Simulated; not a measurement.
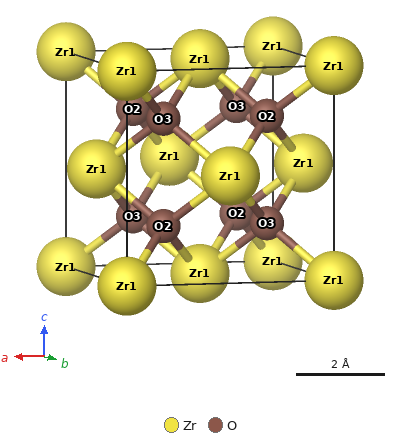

Figure 1. The input geometry (ball-and-stick view of the cell 4 times as large as that of the calculation, set on its symmetry axes, seen at an oblique angle; atoms are numbered from 1 in the order of the input). An atom can appear more than once, as a periodic image. Near neighbours in the periodic cell (some may lie outside the picture): Zr has 8 O at 2.14 Å; O has 4 Zr at 2.14 Å.

Single-point calculation of ZrO2

- system: ZrO2 (Fm-3m, 3 atoms in the cell)
- method: DFT, PBE, PAW with the program's default frozen-core files, scalar-relativistic, no spin polarisation

Its volume is 0.90 times that of the source entry. It belongs to a series of runs on one base structure; here: volume scaled by 0.9, to set the pressure. Figures and captions count atoms from 1; the log counts them from 0 in places.

## The input
```yaml
crystal:
  lattice:
    - [0.0, 2.4696037278, 2.4696037278]
    - [2.4696037278, 0.0, 2.4696037278]
    - [2.4696037278, 2.4696037278, 0.0]
  atoms:
    - { symbol: Zr, position: [0.0, 0.0, 0.0] }
    - { symbol: O, position: [0.25, 0.25, 0.25] }
    - { symbol: O, position: [0.75, 0.75, 0.75] }
kpoints:
  mp_grid: { grid: [11, 11, 11] }
scf:
  occupations: { method: fermi_dirac, width: 0.05 }
hamiltonian:
  xc: pbe
  pseudopotentials: { kind: paw }
output:
  forces: true
  stress: true
  eigenvalues: true
```

Launch command:
```bash
dft run input.yaml --threads 2 --pin off --max-ram 5120MiB --backend cpu --events-out ev --progress --plain --runs-dir out
```

## The program's output
```
Engine: dft, aarch64-unknown-linux-gnu
Pseudopotentials: kind: paw
Pseudopotential: Zr, paw, valence charge 12, recommended cutoff 420 eV (normal), Zr.paw
Pseudopotential: O, paw, valence charge 6, recommended cutoff 420 eV (normal), O.paw
Functional definition: PBE
  parameter kappa = 0.804
  parameter beta = 0.06672455060314922
  exchange = pbe_x(kappa = kappa, mu = beta*pi^2/3)
  correlation = pbe_c(beta = beta)
Crystal: 3 atoms, lattice volume = 30.124 Å³
Basis set: ecut = 420 eV, 609 PW (Γ), exchange–correlation on 48×48×48 points (8 copies of the dense FFT grid, shifted against one another)
Bands: 16, of which v1, the nominal top of the filled ones, is band 12 counted from 1 (11 counted from 0)
Symmetry: 48 space group operations
Space group: Fm-3m (ITA 225), of the structure as read, at distance tolerance 3.1e-5 Å
k-points: 56 of 1331
Non-local potential: Zr, projectors of the file, l = 0: 3, l = 1: 2, l = 2: 2, l = 3: 2
Non-local potential: O, projectors of the file, l = 0: 2, l = 1: 2, l = 2: 1
PAW form: soft (Blöchl's): semilocal exchange-correlation on the pseudo side does not see the compensation charge
PAW one-centre angular grid: Zr, 590 points (default); XC on 64 Gauss nodes
PAW one-centre angular grid: O, 110 points (default); XC on 64 Gauss nodes
Initial density: superposition of atomic densities (neutral atoms: chi_scale 0, normalization atom), corrected by the library's trained network
Initial wavefunctions: pseudopotential atomic-orbital guess
Functional: x = pbe(κ = 0.804, μ = 0.2195149727645171), c = pbe(β = 0.06672455060314922)
SCF iter   1: F=—  HF=-5323.523573 eV  |F-HF|=—  |Δ(HF+E_count)|=         —  Δρ=2.35e-3  dr2=8.04e-4  ethr=1.77e-3  ⟨swp⟩=5.8  Hψ=4378  notcnv=0
preconditioner: auto → none  [insulator: Δε(μ)=3.665 eV  Ē_g=17.940 eV  σ=0.050 eV  W_gap=1.00  n_scr=14 (ndim 8)  ℏωp=31.7 eV  f_vac=0.016  D(μ)=0.00/eV (n_scr^D=0)  ε∞_Penn≈4.1]
SCF iter   2: F=—  HF=-5323.523443 eV  |F-HF|=—  |Δ(HF+E_count)|=   1.30e-4  Δρ=1.35e-3  dr2=2.91e-4  ethr=3.35e-6  ⟨swp⟩=2.0  Hψ=2016  notcnv=0
SCF iter   3: F=—  HF=-5323.523467 eV  |F-HF|=—  |Δ(HF+E_count)|=   2.44e-5  Δρ=6.82e-4  dr2=2.95e-5  ethr=1.21e-6  ⟨swp⟩=2.0  Hψ=1257  notcnv=0
SCF iter   4: F=—  HF=-5323.523511 eV  |F-HF|=—  |Δ(HF+E_count)|=   4.41e-5  Δρ=1.80e-4  dr2=1.87e-6  ethr=1.23e-7  ⟨swp⟩=2.3  Hψ=1512  notcnv=0
iter 5 did not close the SCF: its close was put off for the readings that it lacked (scf_convergence_deferred on its scf_iter line)
SCF iter   5: F=-5323.523518 eV  HF=-5323.523518 eV  |F-HF|=1.31e-7  |Δ(HF+E_count)|=   7.02e-6  Δρ=2.48e-5  dr2=4.30e-8  ethr=7.80e-9  ⟨swp⟩=2.0  Hψ=1553  notcnv=0
SCF iter   6: F=-5323.523519 eV  HF=-5323.523519 eV  |F-HF|=8.19e-12  |Δ(HF+E_count)|=   1.47e-7  Δρ=2.63e-6  dr2=1.00e-9  ethr=1.79e-10  ⟨swp⟩=2.8  Hψ=3493  notcnv=0
SCF 1 converged in 6 iterations: F = -5323.523519 eV  dr2 = 1.00e-9
  greatest PAW one-centre occupation: 0.995 electrons in one spin orbital (limit 2), on the Zr atom at site 0 (counted from 0), in its partial waves of l = 0
```

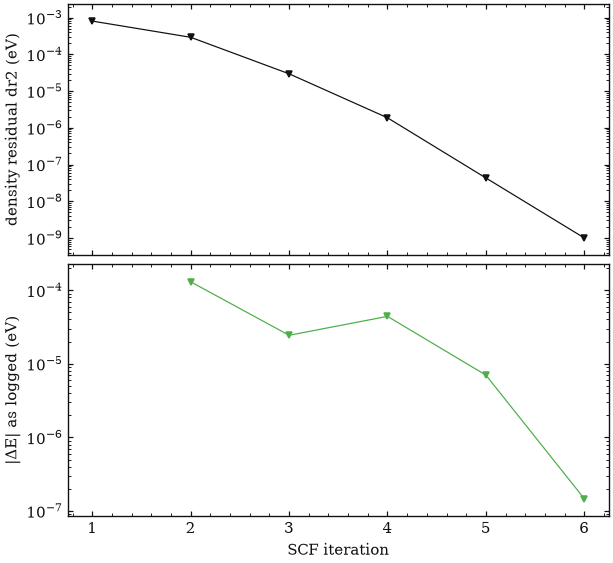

Figure 2. Convergence of the self-consistent field: density residual dr2 and size of the energy change against the SCF iteration. The residual falls at every step.

```
SCF converged after 6 iterations
Free energy (F): -5323.523519 eV
Harris-Foulkes:  -5323.523519 eV  (|F-HF|=8.19e-12)
Internal energy: -5323.523519 eV  (E = F + TS)
E sigma→0 (E₀):  -5323.523519 eV
Fermi energy:    15.503095 eV
--- Per-component energies (eV) ---
  E_band       = -24.750477
  E_kinetic    = 697.012736
  E_local      = -1070.417636  (includes V_loc(G=0)·N_el)
  E_nonlocal   = 171.515894
  E_hartree    = 357.112446
  E_xc         = -314.394560
  E_vxc        = -386.155441  (∫ρ·V_xc dr)
  E_paw        = -3269.729741  (= ΣΔE_a)
  E_vpaw       = -150.934913  (= ΣTr[D̂ρ^β])
  E_aug_tail   = 0.005000  (compensation charges beyond the density's cutoff)
  E_ewald      = -1894.627659
  E_smearing   = -0.000000  (= −TS)
  E_closure    = -0.000000  (closes the sum)
  Σ components = -5323.523519   (vs F -5323.523519, Δ=0.00e0)
--- Forces (eV/Å), atoms counted from 1 ---
  atom   1  Zr    -0.00000000     0.00000000     0.00000000
  atom   2  O      0.00000000     0.00000000    -0.00000000
  atom   3  O      0.00000000     0.00000000     0.00000000
  max |Σ_I F_I| component: 2.31e-18 eV/Å
--- Stress (GPa, compression-positive) ---
       31.094146       0.000000      -0.000000
        0.000000      31.094146      -0.000000
       -0.000000       0.000000      31.094146
  P = ⅓ Tr σ = 31.0941 GPa (310.941 kbar)
--- Band table (eV; the first three rows and the last of 56) ---
  k-point 0: bands = ["-33.9800", "-11.8071", "-11.8071", "-11.8071", "-4.9521", "-2.0584", "7.9039", "7.9039", "7.9039", "13.1159", "13.1159", "13.1159", "17.2837", "17.2837", "20.9427", "24.1836"]
  k-point 1: bands = ["-33.9740", "-11.9034", "-11.8154", "-11.8154", "-4.7950", "-2.1667", "7.9954", "7.9954", "8.1746", "12.9099", "12.9389", "12.9389", "17.4805", "17.4805", "21.2198", "23.8090"]
  k-point 2: bands = ["-33.9579", "-12.1452", "-11.8374", "-11.8374", "-4.4079", "-2.4066", "8.2421", "8.2421", "8.8808", "12.4177", "12.5543", "12.5543", "17.8810", "17.8810", "21.5076", "23.3801"]
  k-point 55: bands = ["-33.8796", "-12.5611", "-12.4639", "-12.0581", "-2.9568", "-2.7656", "8.4142", "8.9071", "11.0221", "11.1541", "12.2818", "13.3741", "18.4368", "18.7659", "20.7594", "20.9130"]
```

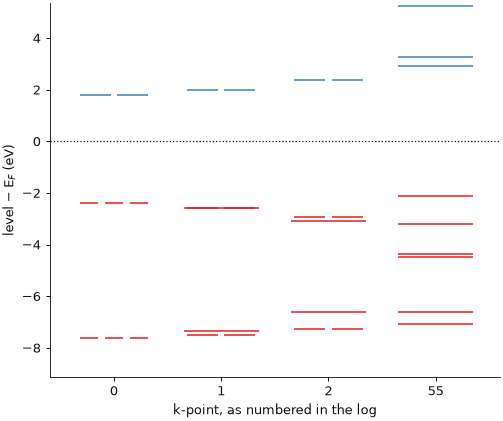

Figure 3. Kohn–Sham levels near the Fermi level (dotted) at the few k-points that the log prints; levels within 0.02 eV of each other stand side by side. Among these points the highest filled and lowest empty levels are 3.91 eV apart; the gap on the full mesh, 3.64 eV, has an edge at a point that isn't printed.

## Key numbers

```tsv
quantity	value
outcome	converged
space group (tolerance 0.01 Å)	Fm-3m (225)
electrons treated	24
free energy	−5323.5235 eV
Fermi energy	15.503 eV
gap on the k-point mesh	3.64 eV
pressure	31.09 GPa
largest force (length of the vector)	under 0.001 eV/Å
hardware	2 threads of Arm Neoverse V2, 112 GiB of memory available, shared host
wall time	0.79 s (CPU time 1.4 s)
peak memory	0.3 GiB
```

## Notes

The cell is under a pressure of 31 GPa at this level, so it is not at its equilibrium volume.
